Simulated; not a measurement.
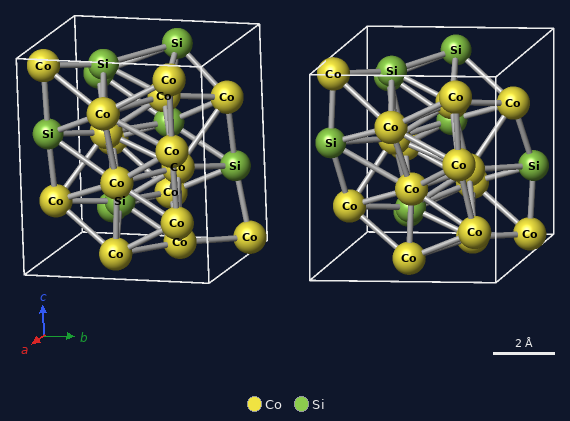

Two geometries of a crystal of Co₂Si (a generated structure, set up in P1) (coarse preliminary run), drawn at one scale. One is the start of a relaxation, the other its converged end. A ball-and-stick model of the cell of the calculation, seen slightly off an axis.

All numbers below come from DFT PBE, scalar-relativistic, plane waves, PAW. (plane-wave cutoff 420 eV; k-point mesh 2 × 2 × 2; occupations gaussian; smearing width 0.1 eV; mesh shifted by (0.5, 0.5, 0.5); collinear spin; cell and atoms relaxed; force threshold 0.04 eV/Å; at most 50 steps)

### Which geometry has the lower energy?

The left one is the relaxed one. Case: Co and Si exchanged on 3 pairs of sites drawn at random in a supercell of the crystal. After 7 accepted moves (9 points after the start) the energy has fallen by 150 meV per atom. The largest force component goes from 2.3 to 0.032 eV/Å. Pressure: 8.85 GPa at the start and 0.05 GPa at the end. At 2 points the geometry stayed and the basis and grid were re-selected for the new cell (energy shift of 1.2 meV per atom at most each time). The largest move relative to the cell is that of a Co atom, 0.55 Å along [2 −3 −2]. Largest moves by element: Co 0.55 Å, Si 0.49 Å. The drawn cell changes as follows: a 6.133 → 6.064 Å (−1.1 %), b 6.133 → 6.090 Å (−0.7 %), c 7.040 → 7.438 Å (+5.6 %), α 90.0° → 94.0°, β 90.0° → 86.9°, γ 105.5° → 106.3°; the volume changes by +3.0 %. Among the contacts that change: Si–Si 2.687 → 3.560 Å, Co–Co 2.700 → 3.518 Å, Co–Co 2.658 → 3.434 Å, Si–Si 2.283 → 3.059 Å. New near contacts form, among them: Co–Co (3.11 → 2.47 Å). The space group stays P1 (No. 1).

Limits of the set-up: the k-point mesh may be coarse for a cell with partly filled bands.

Timing: the PBE cell relaxation behind this (24 atoms in its input) took 3.5 min of wall time on 4 threads of Intel Xeon Platinum 8488C (Sapphire Rapids), with a peak memory of 1.4 GiB. Launch command: `dft run input.yaml --threads 4 --pin off --max-ram 9216MiB --backend cpu --events-out ev --progress --plain --runs-dir out`. The host was shared, and the program was a development build.
